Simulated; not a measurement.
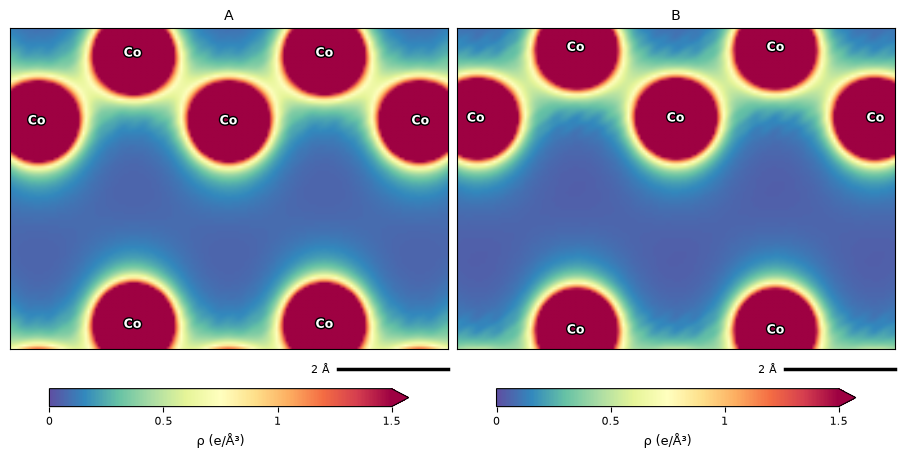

Co. The valence charge density (pseudo) of two cells that differ in size, on the (011̄) plane of each (indices in the axes of the calculation cell), at one length scale and on one colour scale; one has 15.1 and the other 17.0 Å³ an atom.

All numbers below come from DFT, PBE, plane waves (420 eV) with PAW, scalar-relativistic.

The density is the valence pseudo-density of a PAW calculation; it isn't the true density close to the nuclei.

**Which panel shows the smaller cell, and what does the compression change?**

Panel A is the smaller cell, by 12 % in volume. From the larger cell to the smaller, the shortest Co–Co contact goes from 2.23 to 2.14 Å, and the density at its midpoint from 0.56 to 0.66 e/Å³; the pressure goes from −3.6 to 10 GPa; the largest moment (Co) goes from 1.8 to 1.7 μB.

Of two timed runs behind this (PBE equation of state; inputs of 2 atoms), the shorter took 16 s of wall time and the longer 19 s, on one thread of Intel Xeon Platinum 8259CL (Skylake/Cascade Lake). The hosts were shared, and the program was a development build.
